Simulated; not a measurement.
Run report: Al, band-structure calculation

Al (P6/mmm, 2 atoms in the cell), computed with DFT PBE, scalar-relativistic, plane waves, PAW, no spin polarisation.

The structure was made by a generator, so it may or may not be a known phase. Figures and captions count atoms from 1; the log counts them from 0 in places.

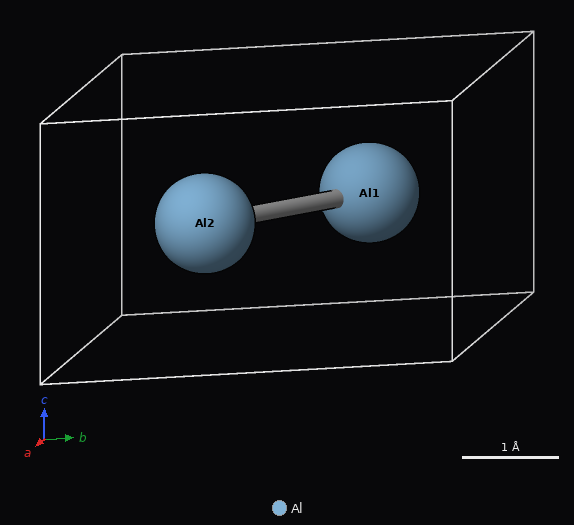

*The input geometry (ball-and-stick view of the cell of the calculation, seen slightly off an axis; atoms are numbered from 1 in the order of the input).*

Near neighbours in the crystal (not all of them lie inside the picture): Al has 5 Al at 2.62 to 2.75 Å.

**Key numbers**

```json
{"quantity": "outcome", "value": "converged"}
{"quantity": "space group (tolerance 0.01 Å)", "value": "P6/mmm (191)"}
{"quantity": "electrons treated", "value": "6"}
{"quantity": "free energy", "value": "−1074.0112 eV"}
{"quantity": "Fermi energy", "value": "3.926 eV"}
{"quantity": "gap on the k-point mesh", "value": "none (metallic)"}
{"quantity": "pressure", "value": "0.01 GPa"}
{"quantity": "largest force (length of the vector)", "value": "under 0.001 eV/Å"}
{"quantity": "hardware", "value": "1 thread of Arm Neoverse V2, 128 GiB of memory available, shared host"}
{"quantity": "wall time", "value": "22 s"}
{"quantity": "peak memory", "value": "0.41 GiB"}
```

**The input**
```yaml
crystal:
  lattice:
    - [4.5461847764, 0.0, 0.0]
    - [-2.2730923882, 3.9371115066, 0.0]
    - [0.0, 0.0, 2.7536756736]
  atoms:
    - { symbol: Al, position: [0.3333333333, 0.6666666667, 0.5] }
    - { symbol: Al, position: [0.6666666667, 0.3333333333, 0.5] }
basis:
  ecutwfc: 420
kpoints:
  mp_grid: { grid: [15, 15, 20] }
  band_path:
    path:
      - [[0.0, 0.0, 0.0], [0.5, 0.0, 0.0], [0.33333333, 0.33333333, 0.0], [0.0, 0.0, 0.0], [0.0, 0.0, 0.5], [0.5, 0.0, 0.5], [0.33333333, 0.33333333, 0.5], [0.0, 0.0, 0.5]]
      - [[0.5, 0.0, 0.5], [0.5, 0.0, 0.0]]
      - [[0.33333333, 0.33333333, 0.5], [0.33333333, 0.33333333, 0.0]]
    npoints: 14
hamiltonian:
  xc: pbe
scf:
  occupations: { method: gaussian, width: 0.1 }
  n_extra_bands: 6
output:
  forces: true
  stress: true
  eigenvalues: true
  populations: true
  dos: { projected: true, de: 0.02, nscf_kmesh: { grid: [18, 18, 24] } }
  bader: true
```

Launch command:
```bash
dft run input.yaml --threads 1 --pin off --max-ram 2048MiB --backend cpu --events-out ev --progress --plain --runs-dir out
```

**The program's output**
```
scf.n_extra_bands = 6 over 3 filled bands (N_el = 6.0): the run solves 9 bands
Engine: dft, aarch64-unknown-linux-gnu
Pseudopotentials: kind: paw
Pseudopotential: Al, paw, valence charge 3, recommended cutoff 420 eV (normal), Al.paw
Functional definition: PBE
  parameter kappa = 0.804
  parameter beta = 0.06672455060314922
  exchange = pbe_x(kappa = kappa, mu = beta*pi^2/3)
  correlation = pbe_c(beta = beta)
Crystal: 2 atoms, lattice volume = 49.288 Å³
Basis set: ecut = 420 eV, 951 PW (Γ), exchange–correlation on 64×64×40 points (8 copies of the dense FFT grid, shifted against one another)
Bands: 9, of which v1, the nominal top of the filled ones, is band 3 counted from 1 (2 counted from 0)
Symmetry: 24 space group operations
Space group: P6/mmm (ITA 191), of the structure as read, at distance tolerance 3.7e-5 Å
k-points: 297 of 4500
Non-local potential: Al, projectors of the file, l = 0: 2, l = 1: 2, l = 2: 1
PAW form: soft (Blöchl's): semilocal exchange-correlation on the pseudo side does not see the compensation charge
PAW one-centre angular grid: Al, 110 points (default); XC on 64 Gauss nodes
Initial density: superposition of atomic densities (neutral atoms: chi_scale 0, normalization atom), corrected by the library's trained network
Initial wavefunctions: pseudopotential atomic-orbital guess
Functional: x = pbe(κ = 0.804, μ = 0.2195149727645171), c = pbe(β = 0.06672455060314922)
SCF iter   1: F=—  HF=-1074.011478 eV  |F-HF|=—  |Δ(HF+E_count)|=         —  Δρ=2.16e-3  dr2=3.06e-3  ethr=1.77e-3  ⟨swp⟩=5.5  Hψ=21034  notcnv=0  defer=1
preconditioner: auto → none  [metal: Δε(μ)=0.024 eV  Ē_g=8.876 eV  σ=0.100 eV  W_gap=0.14  n_scr=6 (ndim 8)  ℏωp=13.0 eV  f_vac=0.000  D(μ)=0.78/eV (n_scr^D=6)  sad-step TF]
SCF iter   2: F=—  HF=-1074.011254 eV  |F-HF|=—  |Δ(HF+E_count)|=   2.24e-4  Δρ=1.26e-3  dr2=1.08e-3  ethr=5.10e-5  ⟨swp⟩=1.1  Hψ=5092  notcnv=0  defer=1
SCF iter   3: F=—  HF=-1074.011164 eV  |F-HF|=—  |Δ(HF+E_count)|=   9.07e-5  Δρ=5.54e-5  dr2=2.78e-6  ethr=1.79e-5  ⟨swp⟩=2.0  Hψ=2976  notcnv=0  defer=1
SCF iter   4: F=—  HF=-1074.011217 eV  |F-HF|=—  |Δ(HF+E_count)|=   5.39e-5  Δρ=1.34e-5  dr2=9.73e-8  ethr=4.63e-8  ⟨swp⟩=2.4  Hψ=3121  notcnv=0  defer=1
iter 5 did not close the SCF: its close was put off for the readings that it lacked (scf_convergence_deferred on its scf_iter line)
SCF iter   5: F=-1074.011218 eV  HF=-1074.011218 eV  |F-HF|=5.65e-9  |Δ(HF+E_count)|=   3.19e-7  Δρ=2.26e-6  dr2=2.84e-9  ethr=1.62e-9  ⟨swp⟩=2.1  Hψ=3132  notcnv=0  defer=1
SCF iter   6: F=-1074.011218 eV  HF=-1074.011218 eV  |F-HF|=4.89e-11  |Δ(HF+E_count)|=   7.02e-9  Δρ=2.65e-7  dr2=3.31e-11  ethr=4.74e-11  ⟨swp⟩=5.1  Hψ=12771  notcnv=0
SCF 1 converged in 6 iterations: F = -1074.011218 eV  dr2 = 3.31e-11
  greatest PAW one-centre occupation: 0.482 electrons in one spin orbital (limit 2), on the Al atom at site 1 (counted from 0), in its partial waves of l = 0
```

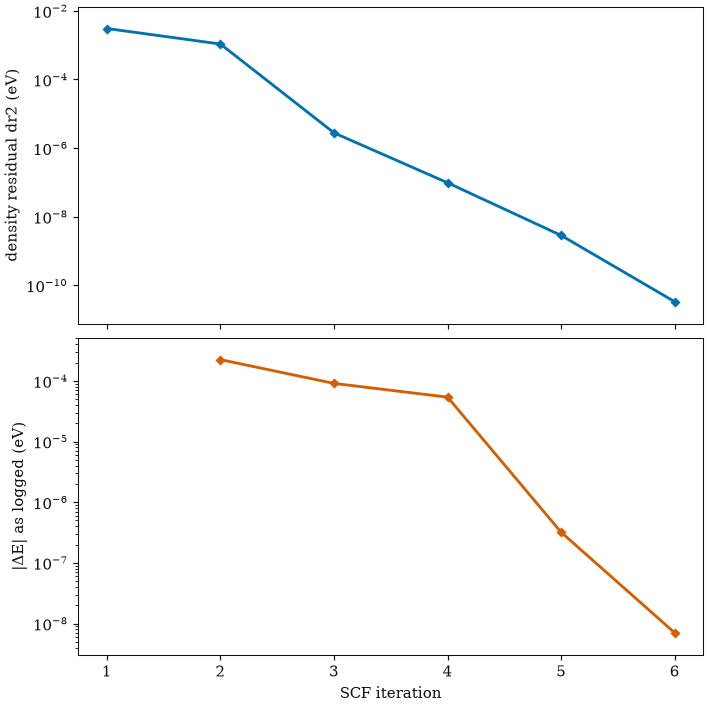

*Convergence of the self-consistent field: density residual dr2 and size of the energy change against the SCF iteration.*

The residual falls at every step.

```
NSCF: frozen V_eff on 129 k-points
NSCF: frozen V_eff on 481 k-points
SCF converged after 6 iterations
Free energy (F): -1074.011218 eV
Harris-Foulkes:  -1074.011218 eV  (|F-HF|=4.89e-11)
Internal energy: -1074.007283 eV  (E = F + TS)
E sigma→0 (E₀):  -1074.009250 eV
Entropy (-TS):   -0.003935 eV (-1.968 meV/atom)
Fermi energy:    3.925621 eV
--- Per-component energies (eV) ---
  E_band       = 1.778625
  E_kinetic    = 40.996071
  E_local      = -11.366551  (includes V_loc(G=0)·N_el)
  E_nonlocal   = 21.970636
  E_hartree    = 5.955044
  E_xc         = -76.758489
  E_vxc        = -54.240945  (∫ρ·V_xc dr)
  E_paw        = -934.835581  (= ΣΔE_a)
  E_vpaw       = -7.490660  (= ΣTr[D̂ρ^β])
  E_aug_tail   = -0.000004  (compensation charges beyond the density's cutoff)
  E_ewald      = -119.968408
  E_smearing   = -0.003935  (= −TS)
  E_closure    = -0.000000  (closes the sum)
  Σ components = -1074.011218   (vs F -1074.011218, Δ=0.00e0)
--- Forces (eV/Å), atoms counted from 1 ---
  atom   1  Al     0.00000000    -0.00000000     0.00000000
  atom   2  Al     0.00000000     0.00000000     0.00000000
  max |Σ_I F_I| component: 9.25e-18 eV/Å
--- Stress (GPa, compression-positive) ---
        0.005510       0.000000       0.000000
        0.000000       0.005510       0.000000
        0.000000       0.000000       0.008488
  P = ⅓ Tr σ = 0.0065 GPa (0.065 kbar)
--- Band table (eV; the first three rows and the last of 297) ---
  k-point 0: bands = ["-4.8656", "3.0567", "3.0567", "3.3613", "6.1299", "6.1299", "9.3866", "13.2015", "13.7678"]
  k-point 1: bands = ["-4.8173", "3.0995", "3.0995", "3.4074", "6.1747", "6.1747", "9.3592", "11.9681", "15.1167"]
  k-point 2: bands = ["-4.6726", "3.2276", "3.2276", "3.5452", "6.3091", "6.3091", "9.0992", "10.8445", "16.7613"]
  k-point 296: bands = ["1.8301", "1.8301", "2.4739", "2.4739", "4.1388", "6.6226", "11.5760", "12.4497", "12.4497"]
--- Löwdin populations: 2 sites ---
  site symbol       q [e]
     0     Al      2.9693
     1     Al      2.9693
  spilling = 0.010221 (of n_electrons = 6.000000)
--- Bader charges: 2 sites ---
  site symbol  charge [e]  shift [e]
     0     Al      0.0000     0.0000
     1     Al      0.0000     0.0000
  estimated error of the sums over rays = 2.2e-6 e
```

**File bader_charges.tsv**
```
# site	symbol	x_ang	y_ang	z_ang	partial_charge_e	electrons	volume_ang3	relative_density_drop	shared_charge_e	partial_wave_shift_e
# quadrature_error_electrons = 2.2e-6
0	Al	0.0000	2.6247	1.3768	0.00000	13.00000	24.64	-	0.00000	0.00000
1	Al	2.2731	1.3124	1.3768	0.00000	13.00000	24.64	-	0.00000	0.00000
```

**File populations.tsv**
```
# site	symbol	l	j	q
# orbitals = lowdin
# n_electrons = 6.000000
# spilling = 0.010221
0	Al	0_3S	-	0.976849
0	Al	1_3P	-	1.992488
1	Al	0_3S	-	0.976849
1	Al	1_3P	-	1.992488
```

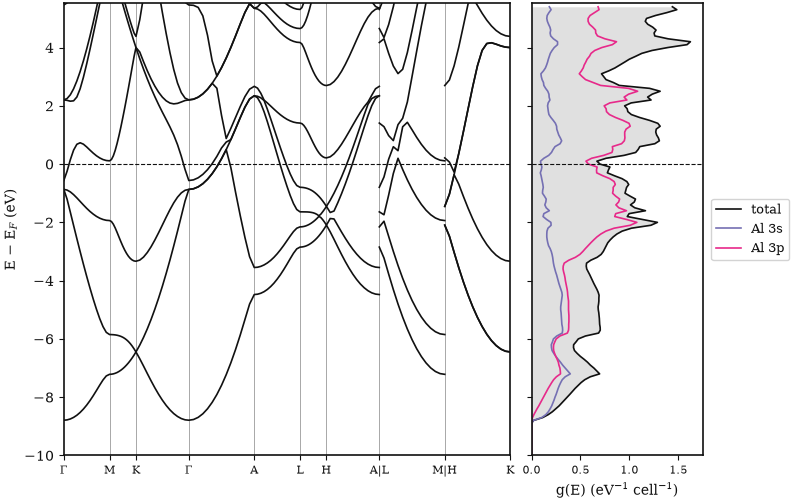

*Band structure along Γ–M–K–Γ–A–L–H–A|L–M|H–K and density of states (projected on Löwdin-orthogonalised atomic shells), with energies from the Fermi level.*

Bands cross the Fermi level: a metal at this level of theory.
